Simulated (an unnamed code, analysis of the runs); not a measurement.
# A homologous series of junctions, from (CH2)2 chain with direct metal-carbon ends, between Au (111) faces with adatoms, part 3 of 5

How fast does the conductance fall as the molecule grows?

unnamed code; DFT PBE, plane waves, PAW; relaxation of a junction, electrodes held but for their tips (the session's first sound run).

So far, conductance of the junction (G₀): step 3 (transmission, 80 atoms, molecule alkane C2, direct …) 0.931.

**5. Relaxation of the scattering region, 86 atoms, molecule alkane C4, direct metal-carbon ends, units 4**

This step: DFT PBE, plane waves, PAW; relaxation of a junction, electrodes held but for their tips (unnamed code).

System of this step: (CH2)4 chain with direct metal-carbon ends, between Au (111) faces with adatoms. The cell holds 86 atoms: 74 Au, 4 C and 8 H. Cell: a = 8.825 Å, b = 8.825 Å, c = 28.549 Å, α = 90.0°, β = 90.0°, γ = 60.0°. Electrodes: Au (111) 3x3 face with an adatom; the apex atoms were set 7.269 Å apart; the free molecule is CCCC. Regions: lower lead, 37 atoms (37 Au); bridge, 12 atoms (4 C and 8 H); upper lead, 37 atoms (37 Au). The structure is stacked along c, and the current runs across the ab planes.

The bridge and the electrodes' tips relax, while 72 atoms stay at the lead's spacing, so that the ends still repeat as a lead.

File input.yaml:

```yaml
crystal:
  lattice:
    - [8.8246926292, 0.0, 0.0]
    - [4.4123463146, 7.6424079975, 0.0]
    - [0.0, 0.0, 28.5485868349]
  atoms:
    - { symbol: Au, position: [0.722222222, 0.722222222, 0.0] }
    - { symbol: Au, position: [0.722222222, 0.055555556, 0.0] }
    - { symbol: Au, position: [0.722222222, 0.388888889, 0.0] }
    - { symbol: Au, position: [0.055555556, 0.722222222, 0.0] }
    - { symbol: Au, position: [0.055555556, 0.055555556, 0.0] }
    - { symbol: Au, position: [0.055555556, 0.388888889, 0.0] }
    - { symbol: Au, position: [0.388888889, 0.722222222, 0.0] }
    - { symbol: Au, position: [0.388888889, 0.055555556, 0.0] }
    - { symbol: Au, position: [0.388888889, 0.388888889, 0.0] }
    - { symbol: Au, position: [0.833333333, 0.833333333, 0.084129457] }
    - { symbol: Au, position: [0.833333333, 0.166666667, 0.084129457] }
    - { symbol: Au, position: [0.833333333, 0.5, 0.084129457] }
    - { symbol: Au, position: [0.166666667, 0.833333333, 0.084129457] }
    - { symbol: Au, position: [0.166666667, 0.166666667, 0.084129457] }
    - { symbol: Au, position: [0.166666667, 0.5, 0.084129457] }
    - { symbol: Au, position: [0.5, 0.833333333, 0.084129457] }
    - { symbol: Au, position: [0.5, 0.166666667, 0.084129457] }
    - { symbol: Au, position: [0.5, 0.5, 0.084129457] }
    - { symbol: Au, position: [0.944444444, 0.944444444, 0.168258915] }
    - { symbol: Au, position: [0.944444444, 0.277777778, 0.168258915] }
    - { symbol: Au, position: [0.944444444, 0.611111111, 0.168258915] }
    - { symbol: Au, position: [0.277777778, 0.944444444, 0.168258915] }
    - { symbol: Au, position: [0.277777778, 0.277777778, 0.168258915] }
    - { symbol: Au, position: [0.277777778, 0.611111111, 0.168258915] }
    - { symbol: Au, position: [0.611111111, 0.944444444, 0.168258915] }
    - { symbol: Au, position: [0.611111111, 0.277777778, 0.168258915] }
    - { symbol: Au, position: [0.611111111, 0.611111111, 0.168258915] }
    - { symbol: Au, position: [0.055555556, 0.055555556, 0.252388372] }
    - { symbol: Au, position: [0.055555556, 0.388888889, 0.252388372] }
    - { symbol: Au, position: [0.055555556, 0.722222222, 0.252388372] }
    - { symbol: Au, position: [0.388888889, 0.055555556, 0.252388372] }
    - { symbol: Au, position: [0.388888889, 0.388888889, 0.252388372] }
    - { symbol: Au, position: [0.388888889, 0.722222222, 0.252388372] }
    - { symbol: Au, position: [0.722222222, 0.055555556, 0.252388372] }
    - { symbol: Au, position: [0.722222222, 0.388888889, 0.252388372] }
    - { symbol: Au, position: [0.722222222, 0.722222222, 0.252388372] }
    - { symbol: Au, position: [0.5, 0.5, 0.330628768] }
    - { symbol: C, position: [0.40797694, 0.49999997, 0.39640154] }
    - { symbol: C, position: [0.532636239, 0.499999839, 0.433160426] }
    - { symbol: C, position: [0.467363687, 0.499999781, 0.482710107] }
    - { symbol: C, position: [0.592022931, 0.499999906, 0.519468977] }
    - { symbol: H, position: [0.394210184, 0.383889426, 0.399765113] }
    - { symbol: H, position: [0.278099554, 0.616110381, 0.399765191] }
    - { symbol: H, position: [0.662255912, 0.384543266, 0.42811812] }
    - { symbol: H, position: [0.546799572, 0.615456289, 0.428118137] }
    - { symbol: H, position: [0.453200577, 0.384543188, 0.4877524] }
    - { symbol: H, position: [0.337743923, 0.615456241, 0.487752407] }
    - { symbol: H, position: [0.721900332, 0.383889564, 0.51610535] }
    - { symbol: H, position: [0.60578979, 0.616110364, 0.516105319] }
    - { symbol: Au, position: [0.5, 0.5, 0.585241775] }
    - { symbol: Au, position: [0.277777778, 0.277777778, 0.66348217] }
    - { symbol: Au, position: [0.277777778, 0.611111111, 0.66348217] }
    - { symbol: Au, position: [0.277777778, 0.944444444, 0.66348217] }
    - { symbol: Au, position: [0.611111111, 0.277777778, 0.66348217] }
    - { symbol: Au, position: [0.611111111, 0.611111111, 0.66348217] }
    - { symbol: Au, position: [0.611111111, 0.944444444, 0.66348217] }
    - { symbol: Au, position: [0.944444444, 0.277777778, 0.66348217] }
    - { symbol: Au, position: [0.944444444, 0.611111111, 0.66348217] }
    - { symbol: Au, position: [0.944444444, 0.944444444, 0.66348217] }
    - { symbol: Au, position: [0.388888889, 0.388888889, 0.747611628] }
    - { symbol: Au, position: [0.388888889, 0.722222222, 0.747611628] }
    - { symbol: Au, position: [0.388888889, 0.055555556, 0.747611628] }
    - { symbol: Au, position: [0.722222222, 0.388888889, 0.747611628] }
    - { symbol: Au, position: [0.722222222, 0.722222222, 0.747611628] }
    - { symbol: Au, position: [0.722222222, 0.055555556, 0.747611628] }
    - { symbol: Au, position: [0.055555556, 0.388888889, 0.747611628] }
    - { symbol: Au, position: [0.055555556, 0.722222222, 0.747611628] }
    - { symbol: Au, position: [0.055555556, 0.055555556, 0.747611628] }
    - { symbol: Au, position: [0.5, 0.5, 0.831741085] }
    - { symbol: Au, position: [0.5, 0.833333333, 0.831741085] }
    - { symbol: Au, position: [0.5, 0.166666667, 0.831741085] }
    - { symbol: Au, position: [0.833333333, 0.5, 0.831741085] }
    - { symbol: Au, position: [0.833333333, 0.833333333, 0.831741085] }
    - { symbol: Au, position: [0.833333333, 0.166666667, 0.831741085] }
    - { symbol: Au, position: [0.166666667, 0.5, 0.831741085] }
    - { symbol: Au, position: [0.166666667, 0.833333333, 0.831741085] }
    - { symbol: Au, position: [0.166666667, 0.166666667, 0.831741085] }
    - { symbol: Au, position: [0.611111111, 0.611111111, 0.915870543] }
    - { symbol: Au, position: [0.611111111, 0.944444444, 0.915870543] }
    - { symbol: Au, position: [0.611111111, 0.277777778, 0.915870543] }
    - { symbol: Au, position: [0.944444444, 0.611111111, 0.915870543] }
    - { symbol: Au, position: [0.944444444, 0.944444444, 0.915870543] }
    - { symbol: Au, position: [0.944444444, 0.277777778, 0.915870543] }
    - { symbol: Au, position: [0.277777778, 0.611111111, 0.915870543] }
    - { symbol: Au, position: [0.277777778, 0.944444444, 0.915870543] }
    - { symbol: Au, position: [0.277777778, 0.277777778, 0.915870543] }
kpoints:
  mp_grid: { grid: [2, 2, 1] }
scf:
  occupations: { method: fermi_dirac, width: 0.1 }
hamiltonian:
  xc: pbe
relax:
  constraints:
    - { sites: [0, 1, 2, 3, 4, 5, 6, 7, 8, 9, 10, 11, 12, 13, 14, 15, 16, 17, 18, 19, 20, 21, 22, 23, 24, 25, 26, 27, 28, 29, 30, 31, 32, 33, 34, 35, 50, 51, 52, 53, 54, 55, 56, 57, 58, 59, 60, 61, 62, 63, 64, 65, 66, 67, 68, 69, 70, 71, 72, 73, 74, 75, 76, 77, 78, 79, 80, 81, 82, 83, 84, 85] }
  f_tol: 0.05
  max_steps: 35
```

On the command line:

```console
$ dft run input.yaml --threads 16 --pin off --max-ram 61440MiB --backend cuda --events-out ev --progress --plain --runs-dir out --max-vram 78GiB
```

Numbers of over 12 decimals in the logs are rounded to 6 here.

The log of the run:

```text
[...]
SCF 1 converged in 7 iterations: F = -974173.069219 eV  dr2 = 4.66e-6
[...]
relax step   1: F+E_penalty+E_count = -974173.06921910 eV  Δ(F+E_penalty+E_count) = +0.000e0 eV  max|allowed force component| = 6.760e-1 eV/Å  Δτ_max = 0.0000 Å  (7 SCF iters, dr2 threshold 6.25e-5 eV, accepted)
[...]
- { symbol: H, position: [0.665606, 0.384814, 0.429185] }
    - { symbol: H, position: [0.548273, 0.616435, 0.428996] }
    - { symbol: H, position: [0.451727, 0.383565, 0.486875] }
    - { symbol: H, position: [0.334394, 0.615186, 0.486685] }
    - { symbol: H, position: [0.721168, 0.384943, 0.517317] }
    - { symbol: H, position: [0.602628, 0.619200, 0.517027] }
[...]
- { symbol: Au, position: [0.944444, 0.277778, 0.915871] }
    - { symbol: Au, position: [0.277777778, 0.611111, 0.915871] }
    - { symbol: Au, position: [0.277778, 0.944444, 0.915871] }
    - { symbol: Au, position: [0.277777778, 0.277778, 0.915871] }
[key lines of the parts left out:]
SCF converged after 5 iterations
```

Wall time 13 s (1 × NVIDIA GB200 with 16 threads of Arm Neoverse V2, shared host); peak memory 1.8 GiB; 35 s of CPU time.

Relaxation path:

```csv
step,energy less that of the first step (eV),largest force component (eV/Å)
1,0.0000,0.6760
2,-0.0516,0.4919
3,-0.0600,0.3079
4,-0.0616,0.0930
5,-0.0627,0.0063
```

The atoms that moved most (Å):

```csv
atom,dx,dy,dz,length
Au37,-0.034,-0.014,-0.044,0.058
Au50,0.034,0.014,0.044,0.058
H44,0.031,0.002,0.030,0.043
H47,-0.031,-0.002,-0.030,0.043
H49,-0.014,0.024,0.026,0.038
H42,0.014,-0.024,-0.026,0.038
H43,0.002,-0.008,-0.035,0.036
H48,-0.002,0.008,0.035,0.036
```

The largest force component on a free atom ends at 0.006 eV/Å, under the limit of 0.05. The apex atoms end 7.36 Å apart, and their nearest bridge atoms lie at 2.08 Å (Au–C) and 2.08 Å (Au–C).

**6. The open system, 86 atoms, molecule alkane C4, direct metal-carbon ends, units 4**

This step: DFT PBE, plane waves, PAW; transmission of a junction between electrodes (unnamed code).

The transmission is computed for this geometry in the same way.

File input.yaml:

```yaml
crystal:
  lattice:
    - [8.8246926292, 0.0, 0.0]
    - [4.4123463146, 7.6424079975, 0.0]
    - [0.0, 0.0, 28.5485868349]
  atoms:
    - { symbol: Au, position: [0.722222222, 0.722222222, -2.2e-09] }
    - { symbol: Au, position: [0.722222222, 0.055555556, -2.2e-09] }
    - { symbol: Au, position: [0.722222222, 0.388888889, -2.2e-09] }
    - { symbol: Au, position: [0.055555556, 0.722222222, -2.2e-09] }
    - { symbol: Au, position: [0.055555556, 0.055555556, -2.2e-09] }
    - { symbol: Au, position: [0.055555556, 0.388888889, -2.2e-09] }
    - { symbol: Au, position: [0.388888889, 0.722222222, -2.2e-09] }
    - { symbol: Au, position: [0.388888889, 0.055555556, -2.2e-09] }
    - { symbol: Au, position: [0.388888889, 0.388888889, -2.2e-09] }
    - { symbol: Au, position: [0.833333333, 0.833333333, 0.0841294553] }
    - { symbol: Au, position: [0.833333333, 0.166666667, 0.0841294553] }
    - { symbol: Au, position: [0.833333333, 0.5, 0.0841294553] }
    - { symbol: Au, position: [0.166666667, 0.833333333, 0.0841294553] }
    - { symbol: Au, position: [0.166666667, 0.166666667, 0.0841294553] }
    - { symbol: Au, position: [0.166666667, 0.5, 0.0841294553] }
    - { symbol: Au, position: [0.5, 0.833333333, 0.0841294553] }
    - { symbol: Au, position: [0.5, 0.166666667, 0.0841294553] }
    - { symbol: Au, position: [0.5, 0.5, 0.0841294553] }
    - { symbol: Au, position: [0.944444444, 0.944444444, 0.1682589128] }
    - { symbol: Au, position: [0.944444444, 0.277777778, 0.1682589128] }
    - { symbol: Au, position: [0.944444444, 0.611111111, 0.1682589128] }
    - { symbol: Au, position: [0.277777778, 0.944444444, 0.1682589128] }
    - { symbol: Au, position: [0.277777778, 0.277777778, 0.1682589128] }
    - { symbol: Au, position: [0.277777778, 0.611111111, 0.1682589128] }
    - { symbol: Au, position: [0.611111111, 0.944444444, 0.1682589128] }
    - { symbol: Au, position: [0.611111111, 0.277777778, 0.1682589128] }
    - { symbol: Au, position: [0.611111111, 0.611111111, 0.1682589128] }
    - { symbol: Au, position: [0.055555556, 0.055555556, 0.2523883703] }
    - { symbol: Au, position: [0.055555556, 0.388888889, 0.2523883703] }
    - { symbol: Au, position: [0.055555556, 0.722222222, 0.2523883703] }
    - { symbol: Au, position: [0.388888889, 0.055555556, 0.2523883703] }
    - { symbol: Au, position: [0.388888889, 0.388888889, 0.2523883703] }
    - { symbol: Au, position: [0.388888889, 0.722222222, 0.2523883703] }
    - { symbol: Au, position: [0.722222222, 0.055555556, 0.2523883703] }
    - { symbol: Au, position: [0.722222222, 0.388888889, 0.2523883703] }
    - { symbol: Au, position: [0.722222222, 0.722222222, 0.2523883703] }
    - { symbol: Au, position: [0.4970418454, 0.4981187156, 0.3290829987] }
    - { symbol: C, position: [0.4098037665, 0.4984715769, 0.3966026303] }
    - { symbol: C, position: [0.5342654894, 0.500024459, 0.4327423451] }
    - { symbol: C, position: [0.4657345106, 0.499975541, 0.4831281935] }
    - { symbol: C, position: [0.5901962335, 0.5015284231, 0.5192679083] }
    - { symbol: H, position: [0.3973715552, 0.3807996519, 0.3988437304] }
    - { symbol: H, position: [0.2788317278, 0.6150572343, 0.3985532113] }
    - { symbol: H, position: [0.6656056416, 0.3848144897, 0.4291851516] }
    - { symbol: H, position: [0.548273387, 0.6164350717, 0.4289956694] }
    - { symbol: H, position: [0.451726613, 0.3835649283, 0.4868748692] }
    - { symbol: H, position: [0.3343943584, 0.6151855103, 0.486685387] }
    - { symbol: H, position: [0.7211682722, 0.3849427657, 0.5173173273] }
    - { symbol: H, position: [0.6026284448, 0.6192003481, 0.5170268082] }
    - { symbol: Au, position: [0.5029581546, 0.5018812844, 0.5867875399] }
    - { symbol: Au, position: [0.277777778, 0.277777778, 0.6634821683] }
    - { symbol: Au, position: [0.277777778, 0.611111111, 0.6634821683] }
    - { symbol: Au, position: [0.277777778, 0.944444444, 0.6634821683] }
    - { symbol: Au, position: [0.611111111, 0.277777778, 0.6634821683] }
    - { symbol: Au, position: [0.611111111, 0.611111111, 0.6634821683] }
    - { symbol: Au, position: [0.611111111, 0.944444444, 0.6634821683] }
    - { symbol: Au, position: [0.944444444, 0.277777778, 0.6634821683] }
    - { symbol: Au, position: [0.944444444, 0.611111111, 0.6634821683] }
    - { symbol: Au, position: [0.944444444, 0.944444444, 0.6634821683] }
    - { symbol: Au, position: [0.388888889, 0.388888889, 0.7476116258] }
    - { symbol: Au, position: [0.388888889, 0.722222222, 0.7476116258] }
    - { symbol: Au, position: [0.388888889, 0.055555556, 0.7476116258] }
    - { symbol: Au, position: [0.722222222, 0.388888889, 0.7476116258] }
    - { symbol: Au, position: [0.722222222, 0.722222222, 0.7476116258] }
    - { symbol: Au, position: [0.722222222, 0.055555556, 0.7476116258] }
    - { symbol: Au, position: [0.055555556, 0.388888889, 0.7476116258] }
    - { symbol: Au, position: [0.055555556, 0.722222222, 0.7476116258] }
    - { symbol: Au, position: [0.055555556, 0.055555556, 0.7476116258] }
    - { symbol: Au, position: [0.5, 0.5, 0.8317410833] }
    - { symbol: Au, position: [0.5, 0.833333333, 0.8317410833] }
    - { symbol: Au, position: [0.5, 0.166666667, 0.8317410833] }
    - { symbol: Au, position: [0.833333333, 0.5, 0.8317410833] }
    - { symbol: Au, position: [0.833333333, 0.833333333, 0.8317410833] }
    - { symbol: Au, position: [0.833333333, 0.166666667, 0.8317410833] }
    - { symbol: Au, position: [0.166666667, 0.5, 0.8317410833] }
    - { symbol: Au, position: [0.166666667, 0.833333333, 0.8317410833] }
    - { symbol: Au, position: [0.166666667, 0.166666667, 0.8317410833] }
    - { symbol: Au, position: [0.611111111, 0.611111111, 0.9158705408] }
    - { symbol: Au, position: [0.611111111, 0.944444444, 0.9158705408] }
    - { symbol: Au, position: [0.611111111, 0.277777778, 0.9158705408] }
    - { symbol: Au, position: [0.944444444, 0.611111111, 0.9158705408] }
    - { symbol: Au, position: [0.944444444, 0.944444444, 0.9158705408] }
    - { symbol: Au, position: [0.944444444, 0.277777778, 0.9158705408] }
    - { symbol: Au, position: [0.277777778, 0.611111111, 0.9158705408] }
    - { symbol: Au, position: [0.277777778, 0.944444444, 0.9158705408] }
    - { symbol: Au, position: [0.277777778, 0.277777778, 0.9158705408] }
kpoints:
  mp_grid: { grid: [4, 4, 1] }
scf:
  occupations: { method: fermi_dirac, width: 0.1 }
hamiltonian:
  xc: pbe
output:
  transmission: { leads: [[77, 0]], e_range: [-0.7, 0.7], de: 0.035, kmesh: [4, 4] }
  dos: { projected: true, e_range: [-5, 4] }
  write_potential: true
  write_density: true
  volumetric_format: npy
```

The log of the run:

```text
[...]
Crystal: 86 atoms, lattice volume = 1925.371 Å³
Basis set: ecut = 420 eV, 37541 PW (Γ)
Bands: 858, of which v1, the nominal top of the filled ones, is band 715 counted from 1 (714 counted from 0)
Symmetry: 2 space group operations
[...]
k-points: 10 of 16
[...]
transmission: 450 of 450 steps passed
[...]
SCF converged after 9 iterations
[...]
--- Transmission ---
  basis      : 595 plane waves across, 45 finite elements along
  points     : 10, standing for a mesh of 4 x 4
  on the GPU : 10 of these points
[...]
filled         : 1.0 meV over the level at which it is neutral
    channels       : 7.687500e0 a spin
[...]
junction   : crystal 0 to crystal 0, -0.50 to 25.64 Å
    transmission   : 2.328705e-1 a spin
[...]
resistance     : 3.5297e-2 Ω µm² beyond half of each lead's own
```

Wall time 3.5 min (1 × NVIDIA GB200 with 16 threads); peak memory 17 GiB.

The transmission, one spin by energy, zero at the Fermi level:

```csv
energy (eV),"transmission, one spin"
-0.700,0.565
-0.630,0.517
-0.525,0.448
-0.455,0.402
-0.385,0.362
-0.280,0.312
-0.210,0.285
-0.140,0.261
-0.035,0.263
0.000,0.233
0.035,0.221
0.140,0.219
0.210,0.190
0.280,0.148
0.385,0.15
0.420,0.406
0.455,0.248
0.525,0.440
0.630,0.118
0.700,0.0901
```

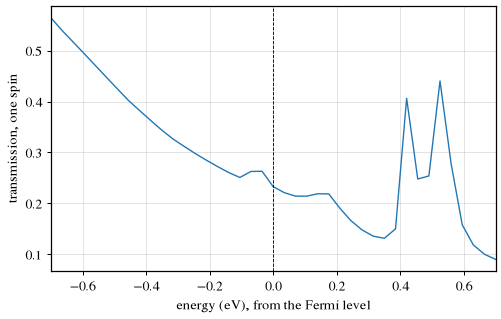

Transmission, one spin against energy.

The conductance is 0.239 G₀. The conductance is 0.26 times that of the last run that gave one. The lead's Hamiltonian steps by 21.1 meV, which the program lets pass, though it counts in the error estimate. The largest term of the program's error estimate is 45 %, from the k-mesh.

**7. Landauer integrals, 86 atoms**

This step: Landauer integrals over the computed T(E), interpolated linearly between its energies (analysis of the runs above).

The thermopower is 9.99 μV/K. The Lorenz ratio is 1.00, where the Wiedemann-Franz law gives 1. These values rest on a semilocal level alignment and on the mesh across the current. Moving the level by up to 0.1 eV either way gives 3.4 to 10.0 μV/K.

(Part 3 of 5 ends here.)

[Logs are printed without paths, hosts, clocks, repeated set-up lines and the standing remarks that a program may print on its own settings, such as how far it seeks lower states.]

[Hosts, paths, dates, database ids (printed as entryN), source tags and the programs' standing remarks are cut or masked in the printed files.]
